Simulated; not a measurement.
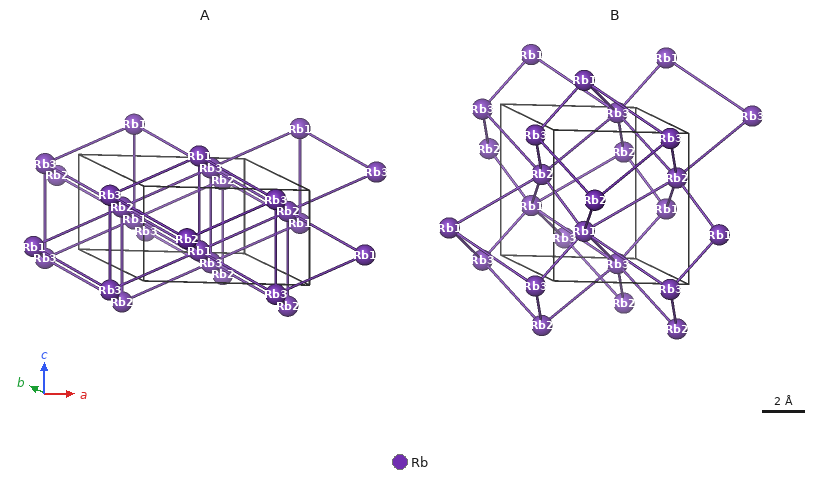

Two geometries of a crystal of Rb (built on the trigonal selenium_152 type) (coarse preliminary run), drawn at one scale. One is the start of a relaxation, the other its converged end. Style: ball-and-stick. Shown: the cell of the calculation, slightly off an axis.

Theory: DFT PBEsol, scalar-relativistic, plane waves, PAW. Set-up: plane-wave cutoff 420 eV; k-point mesh 3 × 3 × 4; occupations gaussian; smearing width 0.1 eV; no spin polarisation; cell and atoms relaxed; force threshold 0.04 eV/Å; at most 70 steps.

**Which one is relaxed?**

Structure A is the relaxed one. Case: trigonal selenium type (P3_121, No. 152). After 11 accepted moves (13 points after the start) the energy has fallen by 318 meV per atom. Largest force component: 0.69 eV/Å at the start, 0.0059 eV/Å at the end. The pressure goes from 0.43 to 0.00 GPa. The line search rejected the trial step at point 11 of the run, counted from 0. The SCF was repeated once at an unchanged geometry on a basis and grid sized afresh for the cell, which shifted the energy by 0.5 meV per atom at most. The largest moves relative to the cell, 0.88 Å, are those of Rb1, Rb2 and Rb3. Rb1 goes along +a. The drawn cell changes as follows: a = b 6.551 → 8.043 Å (+22.8 %), c 7.432 → 4.666 Å (−37.2 %); the volume changes by −5.3 %. Among the contacts that change: Rb1–Rb1 7.432 → 4.666 Å, Rb1–Rb2 3.561 → 4.915 Å, Rb1–Rb2 (another image) 5.155 → 4.889 Å. Among the angles between lasting bonds that change: Rb2–Rb1–Rb3 103.1° → 69.5°, Rb2–Rb1–Rb2 78.9° → 110.7°, Rb2–Rb1–Rb3 99.0° → 69.4°. The space group, which depends on the tolerance, stays P3_121 (No. 152).

Run time: the PBEsol cell relaxation behind this (3 atoms in its input) needed 45 s of wall time on one thread (processor not recorded). The program was a development build.
